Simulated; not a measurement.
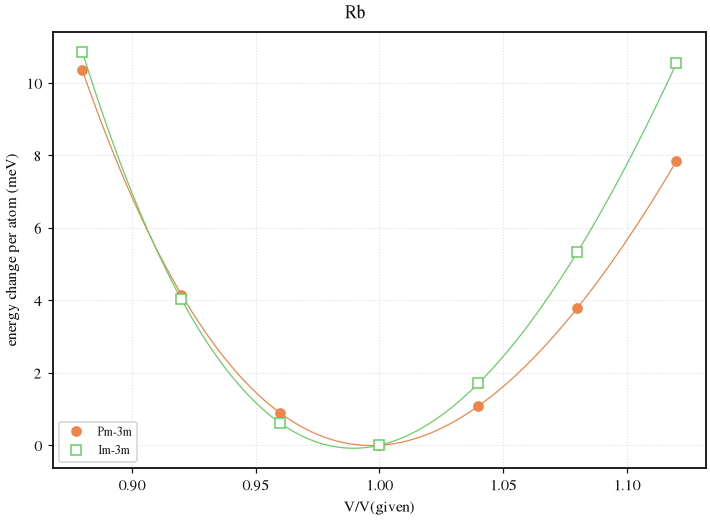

Method: plane-wave DFT, scalar-relativistic PAW made under PBE with cores redone for the functional, no dispersion; the given relaxed cell is scaled uniformly, energy at zero smearing counts from the unscaled cell, pressure at the given Fermi-Dirac smearing is positive in compression. Level: RPBE, no spin polarisation.

```
       setting   value
   wave cutoff  420 eV
smearing width  0.1 eV
```

Figure. Energy change per atom against V/V(given), with one curve for each structure, for Rb. Each energy curve has its own zero, so the curves don't rank the structures.

Settings that differ: Pm-3m: k mesh 8×8×8; Im-3m: k mesh 13×13×13; V(given) differs: Pm-3m 109.26 Å³/atom, Im-3m 101.57 Å³/atom.

The fitted equilibrium volumes, smallest first, are Im-3m 100.5, Pm-3m 108.9 Å³/atom. The fitted bulk moduli, smallest first, are Pm-3m 1.82, Im-3m 2.37 GPa.

Input of one of the runs behind the figure:
```
crystal:
  lattice:
    - [-2.8165956027, 2.8165956027, 2.8165956027]
    - [2.8165956027, -2.8165956027, 2.8165956027]
    - [2.8165956027, 2.8165956027, -2.8165956027]
  atoms:
    - { symbol: Rb, position: [0.0, 0.0, 0.0] }
hamiltonian:
  xc: rpbe
  pseudopotentials:
    kind: paw
    paw:
      Rb: "pseudopotentials/Rb.paw"
basis:
  ecutwfc: 420
  fft_grid_basis: typed
kpoints:
  mp_grid: { grid: [13, 13, 13], shift: [0, 0, 0] }
magnetization:
  spin_polarized: false
scf:
  occupations: { method: fermi_dirac, width: 0.1 }
output:
  stress: true
```

Timing: 14 timed runs behind this (RPBE equation of state) took 0.96 to 2.1 s of wall time each (median 1.9 s), on 2 to 4 threads (processor not recorded). The program was a development build.
